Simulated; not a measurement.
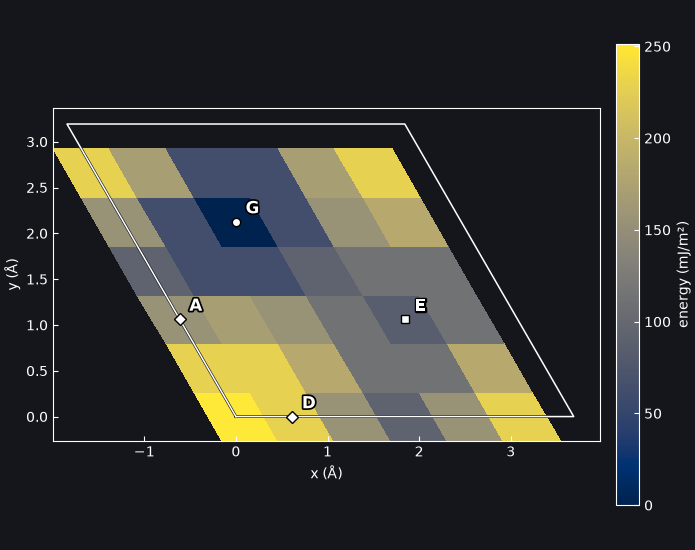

A bilayer of two TiTe₂ sheets of the 1H type, the upper one turned by 180 degrees about the normal (6 atoms in the cell). 
- The upper layer of a bilayer is slid over the lower one; relaxed at each slide: the heights of all atoms; the origin of the map has Te6 above Te2.
- Places are given modulo a cell vector. The map is drawn in real space over the plane of the slide.
- Grid: 6 × 6 points; 10 points were computed and 26 follow by symmetry.
- All energies are given in mJ/m² relative to the lowest grid point.
- The calculation used DFT PBE+D3(BJ), scalar-relativistic, plane waves, PAW. Settings: cutoff 420 eV, k-mesh 9×9×1, gaussian smearing 0.05 eV, no spin polarisation.

Drawn: one coloured cell a grid point, the outline of one cell of the plane, lettered points.

Question: Is D the lowest point of the computed grid?

Answer: No. D lies 228 mJ/m² above the lowest grid point, which is at (2/6, 4/6) of the cell vectors.

Question: What kind of point is each of A, E, G: minimum, saddle, maximum or slope?

Answer: A: on a slope; E: minimum; G: minimum. (In these two coordinates alone; a stationary point may lie a little off the grid point.)

Timing: the run behind this (6 atoms in its input) took 28 min on one thread of Intel Xeon Platinum 8488C (Sapphire Rapids). Command: `dft run input.yaml --threads 1 --pin off --max-ram 3072MiB --backend cpu --events-out ev --progress --plain --runs-dir out`. The host was shared with other jobs. The program was a development build.
